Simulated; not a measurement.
**ThSeO: a changed input and its effect**

System: ThSeO (P4/nmm, 6 atoms in the cell).
Method of the first run: DFT, PBE, plane waves, PAW, no spin polarisation.

The structure was built on a prototype by a generator; it need not be a known phase. Text and figures count atoms from 1; the logs count them from 0 in places.

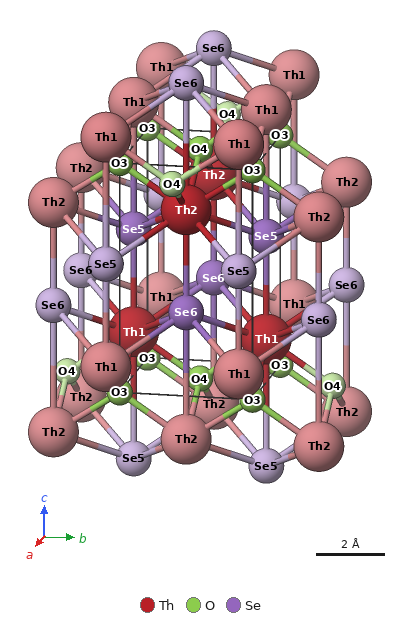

Fig. 1: The structure as given in the input (ball-and-stick view of the cell of the calculation, seen slightly off an axis; neighbours outside the cell are drawn fainter; atoms are numbered from 1 in the order of the input).

## Input, the first run
```yaml
crystal:
  lattice:
    - [4.028085045009, 1.644064851259e-34, 0.0]
    - [1.644064851259e-34, 4.028085045009, 0.0]
    - [0.0, 0.0, 7.064633945714]
  atoms:
    - { symbol: Th, position: [0.5, 2.124282700734e-36, 0.188179927909] }
    - { symbol: Th, position: [1.666684922631e-35, 0.5, 0.811820072091] }
    - { symbol: O, position: [-1.544295056937e-35, 6.275403941618e-37, 2.445023369352e-34] }
    - { symbol: O, position: [0.5, 0.5, -8.150077897841e-35] }
    - { symbol: Se, position: [0.5, 6.041537956216e-37, 0.6357754088007] }
    - { symbol: Se, position: [-5.690738978113e-37, 0.5, 0.3642245911993] }
basis:
  ecutwfc: 420
  ecutrho_ratio: 4
kpoints:
  mp_grid: { grid: [6, 6, 4] }
hamiltonian:
  xc: pbe
scf:
  occupations: { method: gaussian, width: 0.05 }
output:
  forces: true
  stress: true
  write_density: true
  write_potential: true
  elf: true
  volumetric_format: npy
accuracy: high
```

Launched with:
```bash
dft run input.yaml --threads 8 --pin off --max-ram 12288MiB --backend cpu --events-out ev --progress --plain --runs-dir out
```

Hardware: 8 threads of Arm Neoverse V1, 24 GiB of memory available, shared host.

## Output, shortened to warnings, some set-up lines, iterations and results (the first run)
```
Basis set: ecut = 420 eV, 2239 PW (Γ), exchange–correlation on 64×64×108 points (8 copies of the dense FFT grid, shifted against one another)
Symmetry: 16 space group operations
k-points: 30 of 144
Initial density: superposition of atomic densities (neutral atoms: chi_scale 0, normalization atom), corrected by the library's trained network
[...]
SCF iter   1: F=—  HF=-38552.848775 eV  |F-HF|=—  |Δ(HF+E_count)|=         —  Δρ=4.56e-3  dr2=6.26e-3  ethr=1.77e-3  ⟨swp⟩=5.2  Hψ=4714  notcnv=0
SCF iter   2: F=—  HF=-38552.856595 eV  |F-HF|=—  |Δ(HF+E_count)|=   7.82e-3  Δρ=2.59e-3  dr2=2.04e-3  ethr=9.20e-6  ⟨swp⟩=2.2  Hψ=2287  notcnv=0  defer=2
SCF iter   3: F=—  HF=-38552.860653 eV  |F-HF|=—  |Δ(HF+E_count)|=   4.06e-3  Δρ=4.66e-4  dr2=2.66e-4  ethr=3.01e-6  ⟨swp⟩=2.0  Hψ=2198  notcnv=0  defer=2
SCF iter   4: F=—  HF=-38552.860510 eV  |F-HF|=—  |Δ(HF+E_count)|=   1.43e-4  Δρ=1.37e-4  dr2=1.50e-5  ethr=3.92e-7  ⟨swp⟩=2.0  Hψ=2198  notcnv=0  defer=2
SCF iter   5: F=—  HF=-38552.860534 eV  |F-HF|=—  |Δ(HF+E_count)|=   2.48e-5  Δρ=1.11e-4  dr2=1.37e-5  ethr=2.21e-8  ⟨swp⟩=2.0  Hψ=2198  notcnv=0  defer=2
SCF iter   6: F=—  HF=-38552.860530 eV  |F-HF|=—  |Δ(HF+E_count)|=   4.67e-6  Δρ=2.64e-5  dr2=8.77e-7  ethr=2.01e-8  ⟨swp⟩=2.5  Hψ=2030  notcnv=0  defer=2
SCF iter   7: F=-38552.860529 eV  HF=-38552.860529 eV  |F-HF|=2.00e-8  |Δ(HF+E_count)|=   7.81e-7  Δρ=8.57e-6  dr2=7.67e-8  ethr=1.47e-10  ⟨swp⟩=13.0  Hψ=9745  notcnv=0
SCF iter   8: F=—  HF=-38552.860529 eV  |F-HF|=—  |Δ(HF+E_count)|=   3.74e-8  Δρ=1.62e-6  dr2=3.46e-9  ethr=1.13e-10  ⟨swp⟩=2.0  Hψ=2198  notcnv=0
SCF iter   9: F=—  HF=-38552.860529 eV  |F-HF|=—  |Δ(HF+E_count)|=  6.55e-10  Δρ=3.34e-7  dr2=8.11e-11  ethr=5.09e-12  ⟨swp⟩=2.0  Hψ=2198  notcnv=0
SCF iter  10: F=-38552.860529 eV  HF=-38552.860529 eV  |F-HF|=7.28e-12  |Δ(HF+E_count)|=  1.60e-10  Δρ=4.60e-8  dr2=2.63e-12  ethr=1.00e-12  ⟨swp⟩=6.0  Hψ=5816  notcnv=0
SCF 1 converged in 10 iterations: F = -38552.860529 eV  dr2 = 2.63e-12
SCF converged after 10 iterations
Free energy (F): -38552.860529 eV
Harris-Foulkes:  -38552.860529 eV  (|F-HF|=7.28e-12)
Internal energy: -38552.860529 eV  (E = F + TS)
E sigma→0 (E₀):  -38552.860529 eV
Fermi energy:    13.678807 eV
--- Per-component energies (eV) ---
  E_band       = -584.535240
  E_kinetic    = 1046.411629
  E_local      = -5714.211877  (includes V_loc(G=0)·N_el)
  E_nonlocal   = -780.513008
  E_hartree    = 2667.311191
  E_xc         = -1138.933902
  E_vxc        = -746.437230  (∫ρ·V_xc dr)
  E_paw        = -28234.632397  (= ΣΔE_a)
  E_vpaw       = 275.589196  (= ΣTr[D̂ρ^β])
  E_aug_tail   = 0.003672  (compensation charges beyond the density's cutoff)
  E_ewald      = -6398.295838
  E_smearing   = -0.000000  (= −TS)
  E_closure    = 0.000000  (closes the sum)
  Σ components = -38552.860529   (vs F -38552.860529, Δ=0.00e0)
--- Forces (eV/Å), atoms counted from 1 ---
  atom   1  Th     0.00000000     0.00000000     0.00026628
  atom   2  Th     0.00000000     0.00000000    -0.00026628
  atom   3  O      0.00000000     0.00000000     0.00000000
  atom   4  O      0.00000000     0.00000000     0.00000000
  atom   5  Se     0.00000000     0.00000000     0.00349348
  atom   6  Se     0.00000000     0.00000000    -0.00349348
  max |Σ_I F_I| component: 0.00e0 eV/Å
--- Stress (GPa, compression-positive) ---
        1.255289       0.000000       0.000000
        0.000000       1.255289       0.000000
        0.000000       0.000000       1.286415
  P = ⅓ Tr σ = 1.2657 GPa (12.657 kbar)
```

For the second run the input was changed thus:
```diff
+  max_iter: 50
-  write_density: true
-  write_potential: true
-  elf: true
-  volumetric_format: npy
-accuracy: high
+magnetization:
+  spin_polarized: true
+  initial_magnetization: 7
```

Predict how the results change.

The energy is the same within 0.01 meV per atom. With spin allowed, the absolute moment of the cell comes to 0.00 μB. The SCF takes 12 iterations against 10. On the same kind of shared host the second run took about 1.8 times as long. The two runs start from different initial densities, which also moves the count.

## Output, shortened to warnings, some set-up lines, iterations and results (the second run)
```
WARN: the starting moments were not kept: the SCF closed with an absolute magnetisation of 2.0e-6 μB, where they sum to 7 μB in size (6 sites). That is at most 0.1 of that sum. Measured as dr2_m measures the in/out step, that magnetisation stands 1.0e-12 eV from none, at or under the dr2_threshold of 1.0e-7 eV: it is no larger than a step whose dr2_m would equal this threshold. The system may …
Basis set: ecut = 420 eV, 2239 PW (Γ), exchange–correlation on 54×54×96 points (8 copies of the dense FFT grid, shifted against one another)
Symmetry: 16 space group operations
k-points: 30 of 144
Initial density: superposition of atomic densities (chi_scale 0.1, normalization cell, long waves kept (reshape's long-wave potential 0.23 eV rms))
[...]
SCF iter   1: F=—  HF=-38527.543850 eV  |F-HF|=—  |Δ(HF+E_count)|=         —  Δρ=8.03e-2 (↑8.03e-2 ↓2.92e-2)  dr2=2.18e1  dr2_m=9.20e-1  M=7.000 μB ∫|m|=7.060 μB  β_m=0.30  …
SCF iter   2: F=—  HF=-38546.151856 eV  |F-HF|=—  |Δ(HF+E_count)|=         —  Δρ=5.35e-2 (↑5.07e-2 ↓5.35e-2)  dr2=1.70e0  dr2_m=2.63e0  M=0.081 μB ∫|m|=0.419 μB  β_m=0.30  …
SCF iter   3: F=—  HF=-38548.604419 eV  |F-HF|=—  |Δ(HF+E_count)|=    2.45e0  Δρ=4.10e-2 (↑3.44e-2 ↓4.10e-2)  dr2=8.38e-1  dr2_m=1.36e0  M=0.027 μB ∫|m|=0.308 μB  β_m=0.65  …
SCF iter   4: F=—  HF=-38552.846000 eV  |F-HF|=—  |Δ(HF+E_count)|=    4.24e0  Δρ=1.03e-2 (↑1.03e-2 ↓5.92e-3)  dr2=1.83e-1  dr2_m=7.32e-3  M=0.000 μB ∫|m|=0.064 μB  β_m=0.60  …
SCF iter   5: F=—  HF=-38552.846917 eV  |F-HF|=—  |Δ(HF+E_count)|=   9.17e-4  Δρ=2.54e-3 (↑2.54e-3 ↓2.22e-3)  dr2=1.36e-2  dr2_m=1.56e-3  M=0.000 μB ∫|m|=0.031 μB  β_m=0.77  …
SCF iter   6: F=—  HF=-38552.859924 eV  |F-HF|=—  |Δ(HF+E_count)|=   1.30e-2  Δρ=4.95e-4 (↑4.95e-4 ↓4.91e-4)  dr2=7.86e-4  dr2_m=5.26e-5  M=0.000 μB ∫|m|=0.007 μB  β_m=0.86  …
SCF iter   7: F=—  HF=-38552.860472 eV  |F-HF|=—  |Δ(HF+E_count)|=   5.48e-4  Δρ=1.35e-4 (↑1.35e-4 ↓1.26e-4)  dr2=1.01e-4  dr2_m=3.66e-7  M=0.000 μB ∫|m|=0.001 μB  β_m=0.76  …
SCF iter   8: F=—  HF=-38552.860505 eV  |F-HF|=—  |Δ(HF+E_count)|=   3.33e-5  Δρ=6.14e-5 (↑5.79e-5 ↓6.14e-5)  dr2=1.97e-5  dr2_m=8.59e-8  M=0.000 μB ∫|m|=0.000 μB  β_m=0.88  …
SCF iter   9: F=—  HF=-38552.860528 eV  |F-HF|=—  |Δ(HF+E_count)|=   2.29e-5  Δρ=1.10e-5 (↑1.10e-5 ↓1.01e-5)  dr2=5.73e-7  dr2_m=1.39e-8  M=0.000 μB ∫|m|=0.000 μB  β_m=0.94  …
SCF iter  10: F=—  HF=-38552.860529 eV  |F-HF|=—  |Δ(HF+E_count)|=   4.95e-7  Δρ=3.65e-6 (↑3.65e-6 ↓2.66e-6)  dr2=4.15e-8  dr2_m=1.24e-9  M=0.000 μB ∫|m|=0.000 μB  β_m=0.97  …
SCF iter  11: F=—  HF=-38552.860529 eV  |F-HF|=—  |Δ(HF+E_count)|=   7.81e-8  Δρ=7.97e-7 (↑4.99e-7 ↓7.97e-7)  dr2=1.74e-9  dr2_m=1.03e-10  M=0.000 μB ∫|m|=0.000 μB  β_m=0.98  …
SCF iter  12: F=-38552.860529 eV  HF=-38552.860529 eV  |F-HF|=3.64e-11  |Δ(HF+E_count)|=   2.18e-9  Δρ=1.82e-7 (↑1.31e-7 ↓1.82e-7)  dr2=1.46e-10  dr2_m=4.94e-12  M=0.000 μB …
SCF 1 converged in 12 iterations: F = -38552.860529 eV  dr2 = 1.46e-10
WARN: the starting moments were not kept: the SCF closed with an absolute magnetisation of 2.0e-6 μB, where they sum to 7 μB in size (6 sites). That is at most 0.1 of that sum. Measured as dr2_m measures the in/out step, that magnetisation stands 1.0e-12 eV from none, at or under the dr2_threshold …
SCF converged after 12 iterations
Magnetization: 0.0000 μB (34.0000 up, 34.0000 down)
Absolute magnetization: 0.0000 μB (∫|ρ↑−ρ↓|, with the PAW one-centre terms)
Spin contamination: 0.0000 ħ² per cell (⟨S²⟩ above its minimum at these occupations)
Per-site moments (μB) at R_I (Å): [(8.908335554276062e-8, 0.9954618123066961), (8.908335542427881e-8, 0.9954618123066961), (-3.919018017481528e-7, 0.9954618123066961), (-3.919018017985081e-7, 0.9954618123066961), (4.041263085908239e-9, 1.2820392579456348), (4.041263282686058e-9, 1.2820392579456348)]
Free energy (F): -38552.860529 eV
Harris-Foulkes:  -38552.860529 eV  (|F-HF|=3.64e-11)
Internal energy: -38552.860529 eV  (E = F + TS)
E sigma→0 (E₀):  -38552.860529 eV
Fermi energy:    13.678807 eV
--- Per-component energies (eV) ---
  E_band       = -584.535220
  E_kinetic    = 1046.411626
  E_local      = -5714.211745  (includes V_loc(G=0)·N_el)
  E_nonlocal   = -780.512926
  E_hartree    = 2667.310986
  E_xc         = -1138.933893
[...]
```

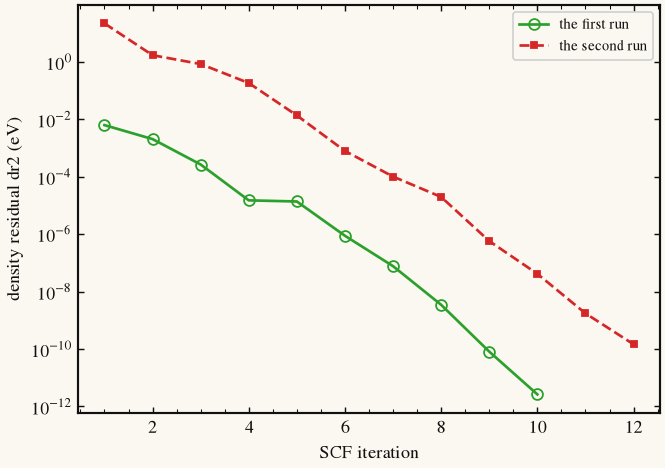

Fig. 2: Convergence of the two runs: density residual dr2 against the SCF iteration. The first run takes 10 iterations in all, and the second run takes 12.

## The two runs side by side

| quantity | the first run | the second run |
| --- | --- | --- |
| outcome | converged | converged |
| free energy per atom (eV) | −6425.4768 | −6425.4768 |
| gap on the mesh (eV) | 0.75 | – |
| pressure (GPa) | 1.27 | 1.27 |
| largest force (eV/Å) | 0.003 | 0.003 |
| SCF iterations | 10 | 12 |
| irreducible k-points | 30 | 30 |
| plane waves at Γ | 2239 | 2239 |
| net moment of the cell (μB) | – | 0.00 |
| absolute moment of the cell (μB) | – | 0.00 |
| wall time (shared host) | 2.3 s | 4.2 s |

For the first run: Spin–orbit coupling is left out, which matters for Th. For the second run: This input holds a deliberate fault: a spin that needn't suit the system (`magnetization`). It hardly changed the energy here: the run converged to that of the sound run within 1 meV per atom. Warnings: starting moments were lost or changed.
